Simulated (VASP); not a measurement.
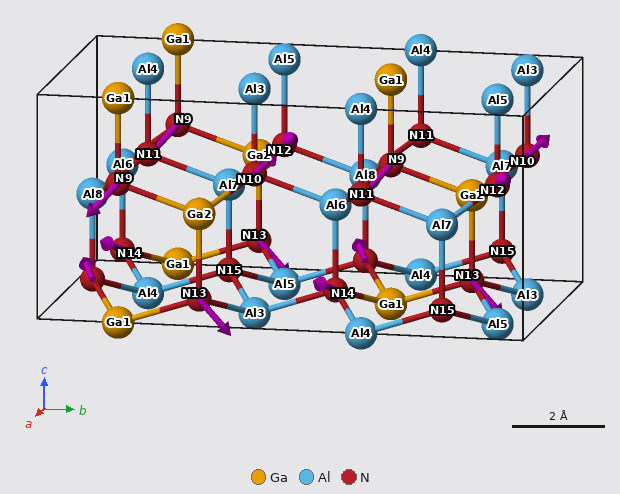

A relaxation of solid Al₃GaN₄ (a generated structure, set up in Cmc2_1). The starting structure is drawn; purple arrows show the displacements (the part carried along by the change of the cell is left out), 20 times their true length.

The picture is a ball-and-stick view of the conventional cell (2 times the calculation's cell), seen slightly off an axis. Lengths and directions refer to the drawn axes.

The run lets cell and atoms move.

The calculation used Kohn-Sham DFT of a periodic cell, PBEsol, VASP PAW PBE potentials, recommended (VASP).

Input
```
SYSTEM = Al3GaN4
  PREC = Accurate
  ENCUT = 600
  EDIFF = 1E-6
  ISMEAR = 0
  SIGMA = 0.03
  LREAL = .FALSE.
  LASPH = .TRUE.
  NELM = 80
  ALGO = Normal
  ISIF = 3
  LWAVE = .FALSE.
  LCHARG = .FALSE.
  GGA = PS
  IBRION = 2
  NSW = 90
  EDIFFG = -0.01
  LUSENCCL = .FALSE.
```

Launched with:
```bash
cat potpaw_PBE.64/Ga_d/POTCAR potpaw_PBE.64/Al/POTCAR potpaw_PBE.64/N/POTCAR > POTCAR
mpirun -np 1 vasp_std > vasp.out
```

### Atoms of which element are displaced furthest, and by how much?

Nitrogen: up to 0.053 Å, against 0.011 Å for aluminium.

### What happened in the run?

The largest moves relative to the cell, 0.053 Å, are those of N atoms. Largest moves by element: N 0.053 Å, Al 0.011 Å, Ga 0.010 Å. The drawn cell changes as follows: a 6.268 → 6.257 Å (−0.2 %), b 10.856 → 10.831 Å (−0.2 %), c 5.014 → 5.041 Å (+0.5 %); the volume changes by +0.1 %. Near-neighbour distances that change, for instance: Ga–N 1.905 → 1.951 Å, Al–N 1.907 → 1.885 Å, Al–N 1.905 → 1.911 Å. Among the angles between lasting bonds that change: Al–N–Al 110.5° → 113.3°, Ga–N–Ga 108.4° → 106.3°, Ga–N–Al 110.5° → 108.5°. The space group stays Cmc2_1 (No. 36). The energy falls by 0.145 eV per cell of the calculation in 9 geometry steps. The largest force component goes from 0.9 to 0.0063 eV/Å. Pressure: 0.54 GPa at the start and 0.03 GPa at the end. It ran on 1 × NVIDIA H100 80GB with 1 thread of AMD EPYC 7R13 Processor (Zen 3) (shared host).

Run time: the PBEsol cell relaxation behind this (16 atoms in its input) needed 49 min of wall time on one NVIDIA H100 GPU, with one MPI rank of AMD EPYC 7R13 (Zen 3). The machine and GPU were shared with other jobs.
